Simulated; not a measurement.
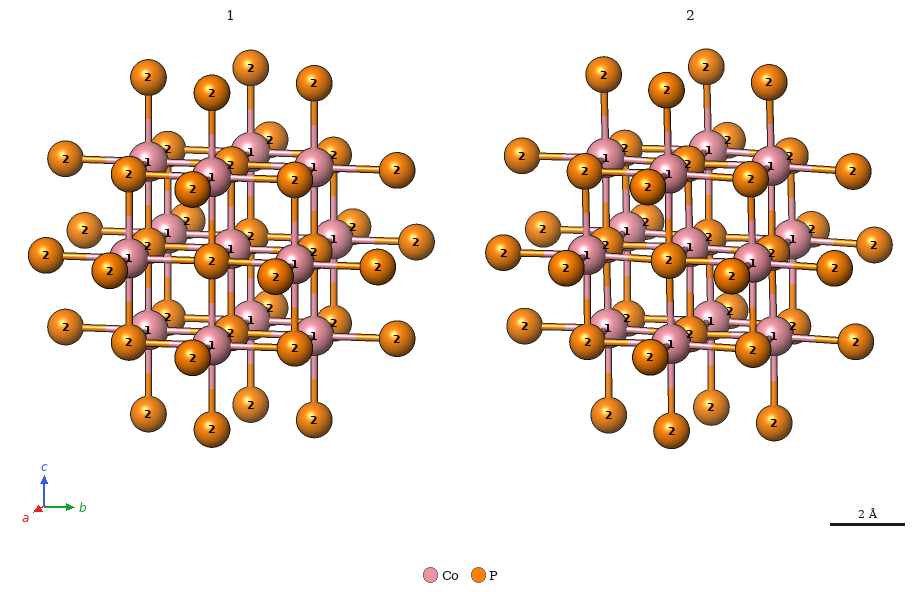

Two geometries of a crystal of CoP (built on the rocksalt type): one is the relaxed structure, the other was perturbed away from it. Style: ball-and-stick. Shown: the conventional cell (4 times the calculation's cell), slightly off an axis. Lengths and directions refer to the drawn axes.

The calculation used DFT PBE, scalar-relativistic, plane waves, PAW. (plane-wave cutoff 420 eV; k-point mesh 12 × 12 × 12; occupations gaussian; smearing width 0.05 eV; collinear spin)

Q: Which is the distorted one, and what does the distortion cost?

A: Structure 2 is the perturbed one. The cell is strained by +2.5 % along [1 −1 2], −0.5 % along [2 0 −1], −1.1 % roughly along [0 2 1] (volume +1.0 %) and atoms are displaced by 0.05 Å relative to the cell: Co1 0.05 Å along [−3 0 1], P2 0.05 Å along [3 0 −1]. No relaxation follows. It costs 2.4 meV per atom. Pressure: −0.2 GPa before, −0.9 GPa after. The principal stresses (compression positive) are 2.0 GPa along a, −0.7 GPa roughly along b, −3.9 GPa roughly along c. The largest forces, 0.068 eV/Å, act on Co1 and P2; on P2 it points along [−3 0 −2]. The forces point partly back along the displacements (cosine −0.55). Some distances before and after: Co–P 2.311 → 2.214 to 2.410 Å. The space group (tolerance 0.01 Å) goes from Fm-3m (No. 225) to P1 (No. 1).

Cost: of two timed runs behind this (PBE single point; inputs of 2 atoms), the shorter took 3.8 s of wall time and the longer 73 s, on 2 threads of Arm Neoverse V1. Launch command: `dft run input.yaml --threads 2 --pin off --max-ram 2662MiB --backend cpu --events-out ev --progress --plain --runs-dir out`. The hosts were shared, so the times are rough. The program was a development build.
